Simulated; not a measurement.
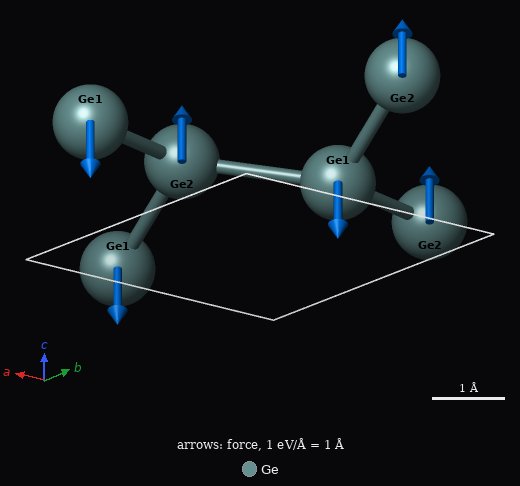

Starting geometry of a slab of composition Ge (coarse preliminary run) with the computed forces as blue arrows. A ball-and-stick model of the cell of the calculation, outlined in the plane, without the vacuum, seen from a free direction.

Computed with an electronic-structure code, DFT PBE, scalar-relativistic, plane waves, PAW.

Input file:
```yaml
crystal:
  lattice:
    - [3.811772, 0.0, 0.0]
    - [-1.905886, 3.301092, 0.0]
    - [0.0, 0.0, 18.0]
  atoms:
    - { symbol: Ge, position: [0.33333333, 0.66666667, 0.5] }
    - { symbol: Ge, position: [0.66666667, 0.33333333, 0.52757333] }
  periodic: [true, true, false]
basis:
  ecutwfc: 420
kpoints:
  mp_grid: { grid: [6, 6, 1] }
hamiltonian:
  xc: pbe
scf:
  occupations: { method: gaussian, width: 0.1 }
output:
  forces: true
  stress: true
  eigenvalues: true
relax:
  adjacent_minimum: "off"
  f_tol: 0.05
  max_steps: 80
  cell: { stress_2d_tol: 0.02 }
```

Run as
```bash
dft run input.yaml --threads 4 --pin off --max-ram 11264MiB --backend cpu --events-out ev --progress --plain --runs-dir out
```

Question: What follows when this structure is relaxed?

Answer: It isn't relaxed: the largest force vector, on Ge atoms, is 0.94 eV/Å. The atoms end up moving mostly along the starting forces (cosine between the two patterns 1.00). The largest moves relative to the cell and the layer's centre, 0.092 Å, are those of Ge1 and Ge2. Ge1 goes along the normal (−c). In the plane the drawn cell goes a 3.812 → 4.043 Å (+6.1 %), b 3.812 → 4.043 Å (+6.1 %). Among the contacts that change: Ge1–Ge2 2.256 → 2.432 Å. Among the angles between lasting bonds that change: Ge2–Ge1–Ge2 115.3° → 112.5°. The energy falls by 0.379 eV per cell of the calculation in 5 accepted moves (7 points after the start). Largest force component: 0.94 eV/Å at the start, 0.0002 eV/Å at the end. The SCF was repeated twice at an unchanged geometry on a basis and grid sized afresh for the cell, which shifted the energy by 2.0 meV per cell of the calculation at most. The program noted that it reset the height of the cell.

Timing: a run of the PBE cell relaxation behind this (2 atoms in its input) took 8.3 s (wall time) on 4 threads of Arm Neoverse V1, with a peak memory of 0.6 GiB. The host was shared, so the time is rough. The program was a development build.
